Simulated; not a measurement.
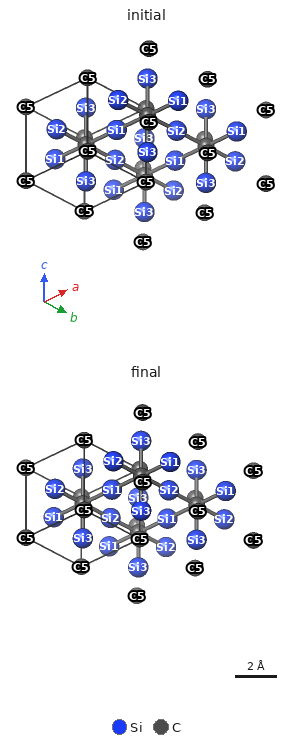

The structure of solid Si3C2 (a generated structure, set up in Pm-3m) (coarse preliminary run) before (top) and after (bottom) a relaxation, at one scale.

The picture is a ball-and-stick view of the cell of the calculation, repeated 2 × 2 × 1 with one cell outlined, seen from a free direction.

These are results of an electronic-structure code, DFT PBE, scalar-relativistic, plane waves, PAW, not measurements.

The input:
```yaml
crystal:
  lattice:
    - [4.23551131, 0.0, 0.0]
    - [0.0, 4.23551131, 0.0]
    - [0.0, 0.0, 4.23551131]
  atoms:
    - { symbol: Si, position: [0.0, 0.5, 0.5] }
    - { symbol: Si, position: [0.5, 0.0, 0.5] }
    - { symbol: Si, position: [0.5, 0.5, 0.0] }
    - { symbol: C, position: [0.5, 0.5, 0.5] }
    - { symbol: C, position: [0.0, 0.0, 0.0] }
basis:
  ecutwfc: 420
kpoints:
  mp_grid: { grid: [4, 4, 4] }
hamiltonian:
  xc: pbe
scf:
  occupations: { method: gaussian, width: 0.1 }
  lower_state_search: "off"
output:
  forces: true
  stress: true
  eigenvalues: true
relax:
  adjacent_minimum: "off"
  f_tol: 0.04
  max_steps: 70
  cell: { stress_tol: 0.4 }
```

Command:
```bash
dft run input.yaml --threads 1 --pin off --max-ram 2560MiB --backend cpu --events-out ev --progress --plain --runs-dir out
```

Q: Summarise the run.

A: No atom moves by more than 0.005 Å relative to the cell. The drawn cell changes as follows: a = b = c 4.236 → 4.014 Å (−5.2 %); the volume changes by −14.9 %. Near-neighbour distances that change, for instance: Si1–C4 2.118 → 2.007 Å. The space group stays Pm-3m (No. 221). After 3 accepted moves (4 points after the start) the energy has fallen by 101 meV per atom. All forces vanish by symmetry, so only the cell relaxes. The pressure goes from −12.44 to −0.16 GPa. At 1 point the geometry stayed and the basis and grid were re-selected for the new cell (energy shift of 1.0 meV per atom at most each time).

Limits of the set-up: the k-point mesh may be coarse for a cell with partly filled bands.

Timing: the PBE cell relaxation behind this (5 atoms in its input) took 7.8 s of wall time on one thread of Arm Neoverse N1, with a peak memory of 0.3 GiB. The host was shared, so the time is rough. The program was a development build.
